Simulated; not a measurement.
**Single-point calculation, with input and output: Al48N47 (part 2 of 2)**

Al48N47 (defect cell, 95 atoms in the cell); DFT, HSE06, PAW, plane waves; cutoff 420 eV, 1×1×1 k-mesh, Fermi–Dirac smearing of 0.01 eV.

### Output, continued
```
Per-site moments (μB) at R_I (Å): [(-1.916388298989186e-6, 0.7796991774309306), (1.916389488086557e-5, 0.7796831227296666), (1.917781699861307e-5, 0.7795427312244967), (0.00013637814499889526, 0.7797229092061658), (1.5599478464917254e-5, 0.7794666072309607), (9.340236904247854e-6, 0.7796478685598038), (5.598915492107065e-5, 0.7792773617900516), (0.0013056668236358583, 0.7754137173186186), (-0.0003
Free energy (F): -43996.121246 eV
Harris-Foulkes:  -43996.121246 eV  (|F-HF|=1.67e-10)
Internal energy: -43996.121246 eV  (E = F + TS)
E sigma→0 (E₀):  -43996.121246 eV
Fermi energy:    10.596957 eV
--- Per-component energies (eV) ---
  E_band       = 169.188158
  E_kinetic    = 7535.689945
  E_local      = -10752.477206  (includes V_loc(G=0)·N_el)
  E_nonlocal   = 2556.808177
  E_hartree    = 3785.996308
  E_xc         = -3913.539030
  E_vxc        = -4108.452205  (∫ρ·V_xc dr)
  E_exx        = -845.199777  (= α·E_x^exact, valence–valence)
  E_paw        = -28522.510480  (= ΣΔE_a)
  E_vpaw       = -943.978687  (= ΣTr[D̂ρ^β])
  E_aug_tail   = 0.004527  (compensation charges beyond the density's cutoff)
  E_ewald      = -13837.700118
  E_core_change = -3.193601  (= ΣΔE_core)
  E_smearing   = -0.000000  (= −TS)
  E_closure    = 0.000009  (closes the sum)
  Σ components = -43996.121246   (vs F -43996.121246, Δ=0.00e0)
--- Forces (eV/Å), atoms counted from 1 ---
  atom   1  Al    -0.00107296    -0.00314965     0.00656666
  atom   2  Al    -0.00177256     0.00096957     0.00247901
  atom   3  Al    -0.00303616    -0.00052043     0.00777334
  atom   4  Al    -0.00382808    -0.00211325     0.00023687
  atom   5  Al     0.00009638     0.00149685     0.00575527
  atom   6  Al     0.00445882    -0.00162802     0.00117636
  atom   7  Al     0.00713299    -0.00852535     0.00254403
  atom   8  Al     0.01310540     0.00652124    -0.00160761
  atom   9  Al    -0.01464325     0.00824862    -0.00078036
  atom  10  Al    -0.01132466    -0.00571605     0.00918606
  atom  11  Al    -0.00508722     0.00010271     0.00620632
  atom  12  Al     0.00390837     0.00089004     0.00036953
  atom  13  Al     0.00036878    -0.00399257     0.00849998
  atom  14  Al    -0.00148425     0.00052416     0.00203104
  atom  15  Al     0.01114201     0.00003288     0.02017423
  atom  16  Al    -0.01069133     0.00389640     0.00350063
  atom  17  Al    -0.01527993     0.01724289    -0.13611106
  atom  18  Al     0.00411378    -0.00422712     0.02960149
  atom  19  Al    -0.01225508     0.00870309     0.00154797
  atom  20  Al     0.00161214     0.00966422     0.00776725
  atom  21  Al     0.00915183    -0.00892313     0.01987773
  atom  22  Al    -0.01150088     0.00153641     0.00057547
  atom  23  Al     0.00913277    -0.00375842    -0.00016218
  atom  24  Al    -0.00014569    -0.01163862    -0.00070788
  atom  25  Al     0.00909283     0.00578141     0.00257195
  atom  26  Al    -0.00122400    -0.00035438     0.00222241
  atom  27  Al    -0.00111345    -0.01143543     0.00752907
  atom  28  Al     0.00046095     0.00321978     0.00162469
  atom  29  Al    -0.00241882     0.00793387     0.00517054
  atom  30  Al     0.00102443    -0.00302906    -0.00040685
  atom  31  Al    -0.00290279    -0.01670068    -0.01043950
  atom  32  Al    -0.01394186    -0.00290089     0.00291876
  atom  33  Al     0.00705470     0.01118786    -0.00597751
  atom  34  Al    -0.00001710     0.00271426     0.00514399
  atom  35  Al     0.04801332    -0.13908797     0.06582089
  atom  36  Al    -0.00071459     0.00192732    -0.00370950
  atom  37  Al    -0.15451421     0.09164975     0.01333104
  atom  38  Al    -0.00153505    -0.00025096     0.02214398
  atom  39  Al     0.01013847    -0.00486584    -0.00221070
  atom  40  Al    -0.00434581     0.01014170     0.00146942
  atom  41  Al     0.00423793     0.00305753    -0.01506901
  atom  42  Al    -0.00519102     0.00043013     0.00552149
  atom  43  Al     0.14490988     0.01862985     0.05447448
  atom  44  Al    -0.00264171     0.00219181    -0.00396663
  atom  45  Al    -0.00971789    -0.00392633     0.00294157
  atom  46  Al     0.00394537     0.00187729     0.00173179
  atom  47  Al     0.01770114     0.00870287     0.00378813
  atom  48  Al    -0.00538777     0.00051087     0.00196665
  atom  49  N      0.00476497     0.00196060    -0.00516706
  atom  50  N     -0.00214950     0.00121811    -0.00360568
  atom  51  N      0.00125007    -0.00457969    -0.00810601
  atom  52  N      0.00221637     0.00520068     0.00177503
  atom  53  N      0.00596138     0.00719781     0.00164780
  atom  54  N     -0.00073408     0.00733900    -0.00250128
  atom  55  N      0.00363288    -0.00066547    -0.00702549
  atom  56  N      0.00401478     0.00353053    -0.00079041
  atom  57  N     -0.00245828    -0.00293574    -0.00723891
  atom  58  N     -0.00207512    -0.00392111     0.00094890
  atom  59  N     -0.02317004     0.01103748     0.01953665
  atom  60  N     -0.00252500     0.01558684    -0.02291749
  atom  61  N      0.03180829    -0.02140346     0.00017795
  atom  62  N      0.01843514    -0.01191376    -0.00300799
  atom  63  N      0.00558606    -0.00184404    -0.00688700
  atom  64  N      0.00209069     0.00173250    -0.00760203
  atom  65  N     -0.00193494     0.00243196    -0.01300202
  atom  66  N      0.00177031     0.00113954    -0.00119285
  atom  67  N     -0.01948720     0.01331838     0.02024945
  atom  68  N     -0.01676014    -0.00534874    -0.01786661
  atom  69  N     -0.00492313    -0.00775931    -0.00083833
  atom  70  N     -0.00816404    -0.00213506    -0.00227252
  atom  71  N      0.00659940     0.00186011    -0.00843590
  atom  72  N     -0.00328368    -0.00523769     0.00206423
  atom  73  N     -0.01258392    -0.00515228    -0.00529238
  atom  74  N     -0.00109154    -0.00259554    -0.00348895
  atom  75  N      0.00491514    -0.00636472    -0.00672359
  atom  76  N      0.00197544     0.00027581    -0.00198565
  atom  77  N      0.00352270     0.00371888    -0.00610090
  atom  78  N      0.00058156    -0.00260076    -0.00326352
  atom  79  N     -0.02271698     0.00915967    -0.01529219
  atom  80  N     -0.00168706    -0.00388361    -0.00799253
  atom  81  N      0.01667298     0.00406633    -0.01350073
  atom  82  N      0.00961131     0.01128067     0.00660879
  atom  83  N     -0.00552333    -0.00290588     0.00216769
  atom  84  N      0.00806034    -0.00376867    -0.00402892
  atom  85  N     -0.00527272    -0.00029541    -0.00555161
  atom  86  N      0.00173496     0.00084535    -0.00150307
  atom  87  N     -0.00795198    -0.00072673     0.00998871
  atom  88  N      0.00447407    -0.00454287    -0.00654908
  atom  89  N      0.00386098    -0.00072480     0.00110062
  atom  90  N      0.00184207    -0.00593846    -0.00893379
  atom  91  N     -0.00512071    -0.01206943     0.00449287
  atom  92  N     -0.00558727     0.00556732     0.01556370
  atom  93  N      0.00540009     0.00208520    -0.01094960
  atom  94  N     -0.01434930     0.01579557    -0.01384537
  atom  95  N      0.00575666    -0.00008674    -0.00852843
  max |Σ_I F_I| component: 5.74e-4 eV/Å
--- Band table (eV) ---
  k-point 0 ↑: bands = ["-10.2926", "-9.9036", "-9.8205", "-9.7580", "-9.4566", "-9.4184", "-9.3263", "-9.1984", "-9.0283", "-9.0013", ... 75 levels left out ..., "1.8264", "1.9099", "2.0128", "2.1940", "2.2677", "2.2979", "2.3487", "2.4155", "2.4635", "2.4887", "2.5489", "2.5847", "2.6515", "2.6967", "2.8171", "2.8313", "2.9758", "2.9925", "3.0368", "3.0628", "3.2892", "3.3125", "3.3549", "3.4225", "3.4491", "3.4818", "3.4916", "3.5288", "3.5900",
      "3.6341", "3.6393", "3.6624", "3.7004", "3.7091", "3.7330", "3.7705", "3.7995", "3.8556", "3.8753", "3.9090", "3.9839", "4.0013", "4.0301", "4.1054", "4.1627", "4.2332", "4.2936", "4.3221", "4.3582", "4.3682", "4.4030", "4.4259", "4.4506", "4.4706", "4.5039", "4.5295", "4.5437", "4.5690", "4.5835", "4.6230", "4.6789", "4.6918", "4.7245", "4.7450", "4.7569", "4.7699", "4.7955", "4.8257", "4.8647",
      "4.8987", "4.9065", "4.9610", "4.9923", "5.0119", "5.0442", "5.0663", "5.1107", "5.1356", "5.1587", "5.1692", "5.1951", "5.2028", "5.2140", "5.2280", "5.2349", "5.2465", "5.2595", "5.2718", "5.2907", "5.3052", "5.3153", "5.3421", "5.3827", "5.4017", "5.4144", "5.5122", "5.5300", "5.5543", "5.5877", "5.7186", "5.7708", "5.8128", "5.9033", "6.3795", "9.7514", "11.4762", "11.5519", "12.6037", "12.6817",
      "12.8209", "12.8621", "12.9427", "13.0016", "13.0839", "13.1372", "13.2773", "13.4485", "13.5144", "13.5577", "13.6128", "13.6430", "13.6803", "13.6889", "13.7326", "13.7557", "13.8034", "13.8188", "13.8290", "13.8689", "13.8991", "13.9336", "13.9507", "13.9948", "14.0051", "14.1175", "14.1834", "14.3116", "14.3766", "14.4319", "14.4823", "14.5499", "14.6843", "14.7592", "14.8125", "14.8262", "14.8870", "14.9550", "15.0566", "15.1532",
      "15.2315", "15.4480", "15.5617", "15.6480", "15.7513", "15.8585", "15.9603", "16.0341", "16.1014", "16.1460", "16.2057", "16.2708", "16.2961", "16.3864", "16.4298", "16.4354", "16.4965", "16.5552", "16.6455", "16.6643", "16.6852", "16.6999", "16.7240", "16.7343", "16.7715", "16.8005", "16.8582", "16.9222", "16.9992", "17.1291", "17.1812", "17.3060", "17.3605", "17.3898", "17.4563", "17.5009", "17.5337", "17.5867", "17.6039", "17.6624",
      "17.6788", "17.7061", "17.7364", "17.7519", "17.7996", "17.8198", "17.8400", "17.8836", "17.9073", "18.0480", "18.1099"]
  k-point 0 ↓: bands = ["-10.2837", "-9.8927", "-9.8129", "-9.7470", "-9.4485", "-9.4049", "-9.3147", "-9.1870", "-9.0155", "-8.9909", ... 75 levels left out ..., "1.8520", "1.9319", "2.0217", "2.2080", "2.2796", "2.3092", "2.3611", "2.4332", "2.4733", "2.5028", "2.5657", "2.6117", "2.6618", "2.7123", "2.8368", "2.8560", "2.9899", "3.0021", "3.0563", "3.0771", "3.2983", "3.3305", "3.3754", "3.4342", "3.4649", "3.4961", "3.4996", "3.5405", "3.6008",
      "3.6452", "3.6560", "3.6693", "3.7074", "3.7177", "3.7453", "3.7806", "3.8090", "3.8725", "3.8857", "3.9179", "4.0005", "4.0224", "4.0428", "4.1185", "4.1746", "4.2436", "4.3096", "4.3311", "4.3683", "4.3832", "4.4163", "4.4376", "4.4661", "4.4832", "4.5118", "4.5375", "4.5536", "4.5803", "4.5963", "4.6368", "4.6860", "4.7037", "4.7354", "4.7552", "4.7639", "4.7813", "4.8094", "4.8326", "4.8751",
      "4.9132", "4.9250", "4.9712", "5.0022", "5.0280", "5.0574", "5.0756", "5.1198", "5.1456", "5.1694", "5.1828", "5.2037", "5.2107", "5.2215", "5.2372", "5.2426", "5.2552", "5.2685", "5.2786", "5.3001", "5.3175", "5.3236", "5.3488", "5.3924", "5.4098", "5.4229", "5.5213", "5.5407", "5.5632", "5.5954", "5.7274", "5.7819", "5.8211", "5.9112", "6.7524", "11.4429", "11.5704", "11.6568", "12.6220", "12.7440",
      "12.8713", "12.9216", "12.9766", "13.0359", "13.1290", "13.1975", "13.2974", "13.4904", "13.5426", "13.5849", "13.6319", "13.6621", "13.7024", "13.7150", "13.7629", "13.7794", "13.8172", "13.8294", "13.8701", "13.8861", "13.9232", "13.9432", "13.9653", "14.0167", "14.0269", "14.1386", "14.1988", "14.3251", "14.4032", "14.4523", "14.5056", "14.5839", "14.7141", "14.7879", "14.8309", "14.8445", "14.8974", "14.9824", "15.0948", "15.1936",
      "15.2630", "15.4922", "15.6004", "15.6876", "15.7726", "15.8814", "15.9738", "16.0662", "16.1223", "16.1649", "16.2229", "16.2916", "16.3211", "16.4024", "16.4468", "16.4641", "16.5250", "16.5757", "16.6636", "16.6796", "16.7001", "16.7216", "16.7356", "16.7625", "16.7896", "16.8088", "16.8748", "16.9603", "17.0218", "17.1539", "17.2067", "17.3256", "17.3730", "17.4054", "17.4893", "17.5137", "17.5456", "17.6001", "17.6264", "17.6766",
      "17.6999", "17.7227", "17.7449", "17.7638", "17.8141", "17.8354", "17.8537", "17.9080", "17.9202", "18.0832", "18.1375"]
--- Löwdin populations: 95 sites ---
  site symbol       q [e]    m [muB]
     0     Al      1.8692     0.0001
     1     Al      1.8670     0.0002
     2     Al      1.8674     0.0001
     3     Al      1.8676     0.0006
     4     Al      1.8685     0.0001
     5     Al      1.8664     0.0003
     6     Al      1.8740     0.0024
     7     Al      1.8666     0.0063
     8     Al      1.8692     0.0001
     9     Al      1.8707     0.0006
    10     Al      1.8669     0.0001
    11     Al      1.8678     0.0006
    12     Al      1.8680     0.0000
    13     Al      1.8677     0.0001
    14     Al      1.8662     0.0025
    15     Al      1.8665     0.0009
    16     Al      2.1281     0.1762
    17     Al      1.8914     0.0087
    18     Al      1.8697    -0.0000
    19     Al      1.8705     0.0007
    20     Al      1.8661     0.0027
    21     Al      1.8662     0.0007
    22     Al      1.8732     0.0023
    23     Al      1.8668     0.0061
    24     Al      1.8689     0.0003
    25     Al      1.8676     0.0001
    26     Al      1.8687     0.0003
    27     Al      1.8682     0.0003
    28     Al      1.8711     0.0011
    29     Al      1.8674     0.0004
    30     Al      1.8700     0.0087
    31     Al      1.8679     0.0007
    32     Al      1.8701     0.0048
    33     Al      1.8678     0.0002
    34     Al      2.1439     0.1675
    35     Al      1.8686     0.0022
    36     Al      2.1334     0.1348
    37     Al      1.8739     0.0079
    38     Al      1.8692     0.0054
    39     Al      1.8678     0.0004
    40     Al      1.8734     0.0080
    41     Al      1.8672     0.0001
    42     Al      2.1461     0.1590
    43     Al      1.8684     0.0021
    44     Al      1.8715     0.0013
    45     Al      1.8675     0.0003
    46     Al      1.8707     0.0003
    47     Al      1.8677     0.0002
    48      N      6.0625     0.0001
    49      N      6.0628     0.0000
    50      N      6.0605     0.0000
    51      N      6.0637     0.0003
    52      N      6.0615     0.0005
    53      N      6.0648     0.0004
    54      N      6.0629     0.0004
    55      N      6.0624     0.0003
    56      N      6.0633     0.0007
    57      N      6.0625    -0.0000
    58      N      6.0484     0.0012
    59      N      6.0614     0.0322
    60      N      6.0650     0.0555
    61      N      6.0418    -0.0042
    62      N      6.0620    -0.0002
    63      N      6.0627     0.0001
    64      N      6.0663     0.0002
    65      N      6.0601     0.0012
    66      N      6.0495     0.0016
    67      N      6.0609     0.0308
    68      N      6.0618     0.0009
    69      N      6.0648     0.0002
    70      N      6.0611     0.0001
    71      N      6.0639     0.0006
    72      N      6.0609     0.0011
    73      N      6.0623     0.0001
    74      N      6.0607     0.0001
    75      N      6.0629     0.0004
    76      N      6.0625     0.0002
    77      N      6.0624     0.0002
    78      N      6.0449    -0.0017
    79      N      6.0631     0.0016
    80      N      6.0581     0.0205
    81      N      6.0612     0.0020
    82      N      6.0639     0.0003
    83      N      6.0624     0.0001
    84      N      6.0604     0.0016
    85      N      6.0621    -0.0000
    86      N      6.0619     0.0309
    87      N      6.0624     0.0008
    88      N      6.0635    -0.0003
    89      N      6.0583     0.0193
    90      N      6.0613     0.0019
    91      N      6.0619     0.0316
    92      N      6.0624     0.0010
    93      N      6.0448    -0.0009
    94      N      6.0631     0.0017
  spilling = 0.008860 (of n_electrons = 379.000000)
```

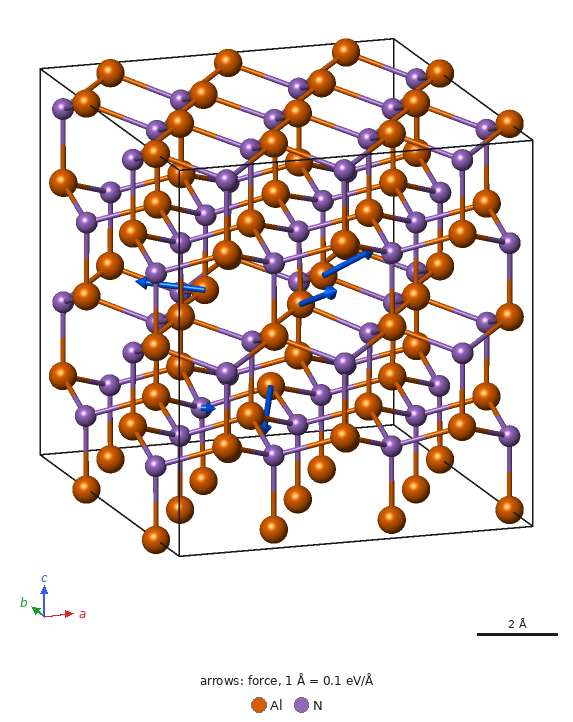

*Forces on the atoms as blue arrows (ball-and-stick view of the cell of the calculation, seen slightly off an axis); the smallest are left out.*

The largest act on Al37 (0.18 eV/Å); Al35, Al43 (0.16 eV/Å); Al17 (0.14 eV/Å). Atoms are counted from 1 in the order of the input and aren't labelled in the picture. 

### Results in brief

| quantity | value |
| --- | --- |
| outcome | converged |
| electrons treated | 379 |
| free energy | −43996.1212 eV |
| Fermi energy | 10.597 eV |
| net moment of the cell | 1.00 μB |
| largest force (length of the vector) | 0.180 eV/Å |
| wall time | 11 min (CPU time 84 min) |
| peak memory | 5.4 GiB |

Warnings of the run: no lower state was ruled out. The k-point mesh may be coarse for a cell of this size, so the results may not be converged.
